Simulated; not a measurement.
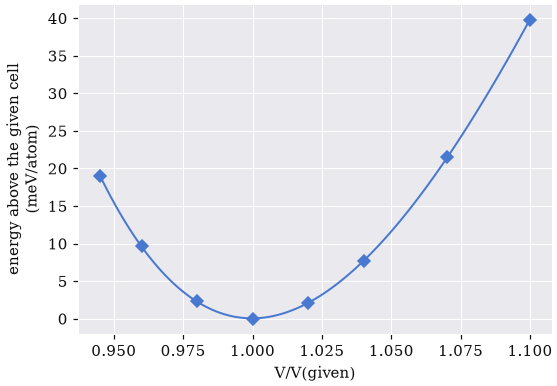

Plotted: energy above the given cell against V/V(given) for P₂W, space group P-3m1 (No. 164) (cell built by us, not taken from a database).

Cell as given: a = 3.137 Å, b = 3.137 Å, c = 5.234 Å, α = 90.00°, β = 90.00°, γ = 120.00°; 3 atoms.

How it was computed, with an electronic-structure code: plane-wave density functional theory, PAW datasets, Gaussian smearing 0.05 eV: equation of state, the given cell scaled in volume with shape and atoms relaxed at each volume (as far as symmetry leaves them free); third-order Birch-Murnaghan fit. Level: PBE, no spin polarisation.

- PAW set: soft_2
- wave cutoff: 420 eV
- k mesh: 12×12×8

V(given) is 14.86 Å³/atom.

Give the values behind the plot as a table.

```
V/V(given)  energy above the given cell (meV/atom)
     0.945                                   18.97
     0.960                                    9.70
     0.980                                    2.30
     1.000                                    0.00
     1.020                                    2.05
     1.040                                    7.65
     1.070                                   21.51
     1.100                                   39.81
```

Caveats: no dispersion term, layers or molecules are underbound.

Wall times with 3 atoms in the input, where recorded: PBE fixed-volume relaxation (7 runs), 14 to 16 s each; PBE single point, 22 s. They ran on 2 threads of Arm Neoverse V1. Launch command: `dft run input.yaml --threads 2 --pin off --max-ram 2662MiB --backend cpu --events-out ev --progress --plain --runs-dir out`. Each time covers all that its run computed. The hosts were shared, and the program was a development build.
